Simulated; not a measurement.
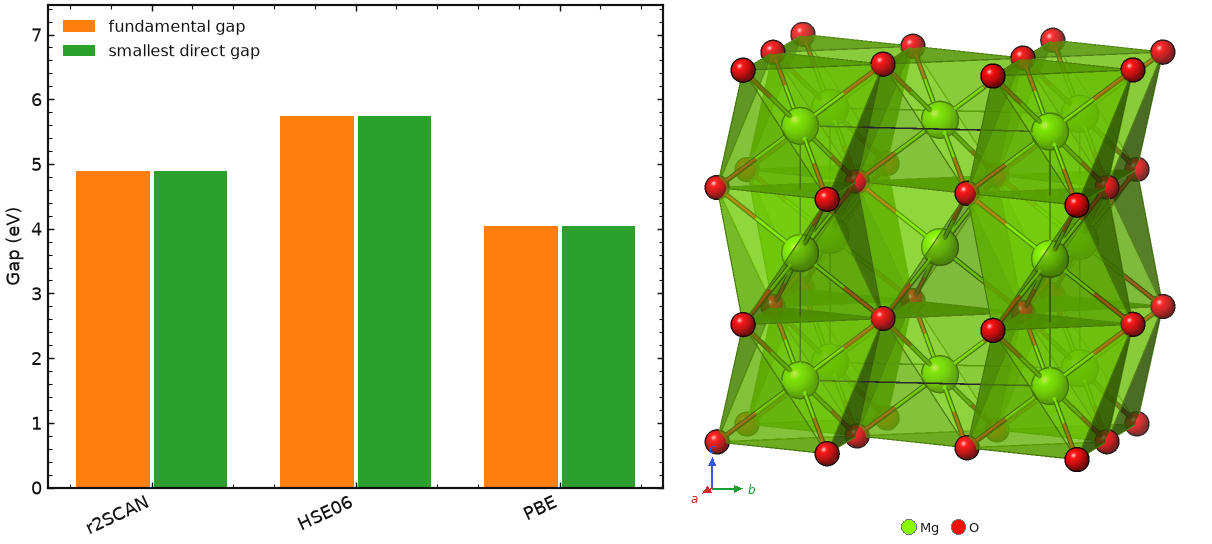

Gaps of MgO, space group Cmcm (No. 63), 4 atoms in the cell, NiAs type, uniaxial (x) strain +5.0%, at several levels of theory on one cell (plane waves and PAW; edges over the mesh and the special points).

### How does the gap depend on the level, and does its kind change?

In rising order: PBE 4.04 eV, r2SCAN 4.89 eV and HSE06 5.74 eV. It is direct at every level.

Cost: 3 timed runs behind this (inputs of 4 atoms) took 3.8 to 98 s of wall time each, on 4 threads of Arm Neoverse N1. The hosts were shared, so the times are rough. The program was a development build.
